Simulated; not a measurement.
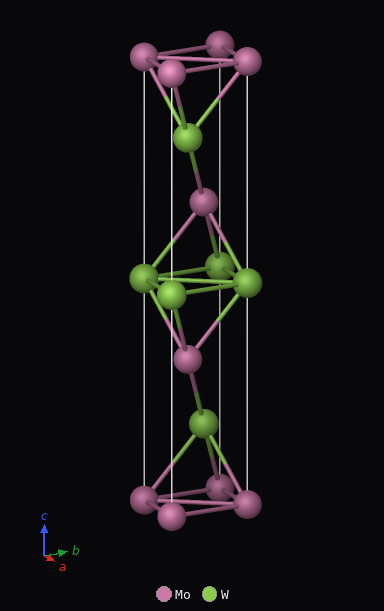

The figure gives a ball-and-stick picture of the atoms, viewed slightly off an axis. Lines trace the edges of the conventional unit cell. Cell: a = 3.00 Å, b = 3.00 Å, c = 12.61 Å, α = 90.00°, β = 90.00°, γ = 120.00°.

Starting structure: a structure type filled with these elements by a generator (whether the compound takes this form wasn't checked). Earlier steps of the study may have refined or changed the cell and positions. A calculation with the program used it as input.

### What is this?

Chemical formula MoW. The atoms follow space group R-3m (No. 166); the Bravais lattice is rhombohedral (trigonal R). One cell contains 3 Mo, 3 W, 6 atoms in all. Around each Mo lie six Mo and six W in a distorted cuboctahedral arrangement (about 3.0 Å to Mo, 2.7 Å to W). The W atoms are each bonded to six Mo and six W in a distorted cuboctahedral arrangement (about 2.7 Å to Mo, 3.0 Å to W). The bonds build a three-dimensional framework.

The calculation used DFT PBE, scalar-relativistic, plane waves, PAW, with cutoff 420 eV, k-points about 0.10 Å⁻¹ apart, Gaussian smearing of 0.1 eV, no spin polarisation.

### Is the electronic structure metallic or gapped?

No gap: in this calculation bands cross the Fermi level.

### Predict the Bader charges.

Mo +0.04 e; W -0.04 e.

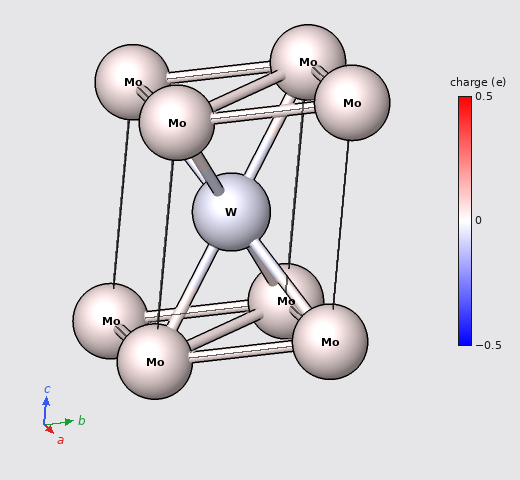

The atoms coloured by those charges. The run's cell of 2 atoms is drawn in a reduced setting, so axes and origin can differ from the first picture.

### Is the structure relaxed at this level of theory?

Yes. All forces vanish to within 0.01 eV/Å. The pressure is 0.0 GPa, close to zero.

Run time: the PBE single point behind this (2 atoms in its input) took 55 s of wall time on one thread of Intel Xeon 6975P-C (Granite Rapids), with a peak memory of 1.2 GiB. Launch command: `dft run input.yaml --threads 1 --pin off --max-ram 2560MiB --backend cpu --events-out ev --progress --plain --runs-dir out`. The host was shared with other jobs. The program was a development build.
